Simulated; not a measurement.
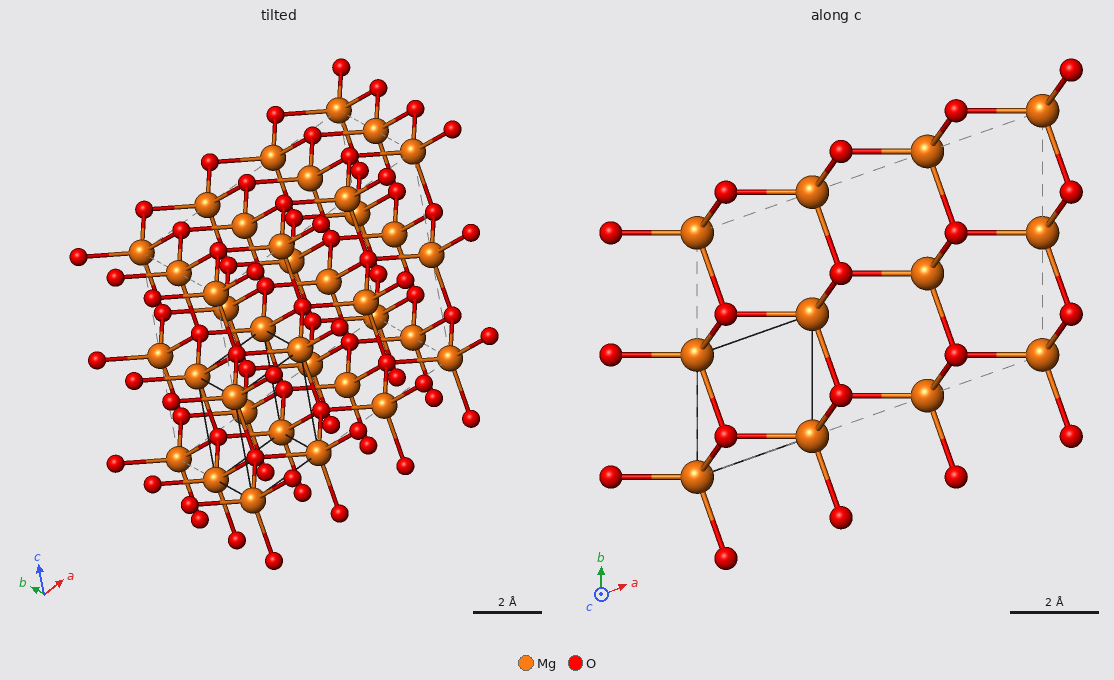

Drawn in the ball-and-stick manner and seen slightly off an axis and along the c axis. Solid lines give the simulation cell, repeated here 3×2×2 times. Some atoms of the next cells are drawn as well.

Here is the input:
```yaml
crystal:
  lattice:
    - [0.0, 2.2820056617, 2.2820056617]
    - [2.2820056617, 0.0, 2.2820056617]
    - [2.2820056617, 2.2820056617, 0.0]
  atoms:
    - { symbol: Mg, position: [0.0, 0.0, 0.0] }
    - { symbol: O, position: [0.25, 0.25, 0.25] }
kpoints:
  mp_grid: { grid: [6, 6, 6] }
hamiltonian:
  xc: pbe
scf:
  occupations: { method: fixed }
gw:
  n_empty_bands: 176
  ecut_chi: 220
  qp_bands: [v2, c2]
  qp_kpoints: band_edges
  screening: { model: contour_deformation }
```

Method used: G0W0 on PBE, plane waves, PAW. It ran with a plane-wave cutoff of 420 eV, a 6×6×6 grid in reciprocal space, no spin polarisation.

Question: What is the band gap, if any?

Answer: An insulator with a GW gap of 5.87 eV on the k-mesh; by the Kohn–Sham levels that the GW step starts from, with a gap of 3.66 eV, direct.

The initial geometry was a structure type filled with these elements by a generator (whether the compound takes this form wasn't checked). Earlier steps of the study may have refined or changed the cell and positions. A calculation with the program used it as input.

Time and hardware: the run behind this (2 atoms in its input) needed 2.6 min on 2 threads (processor not recorded). The program was a development build.
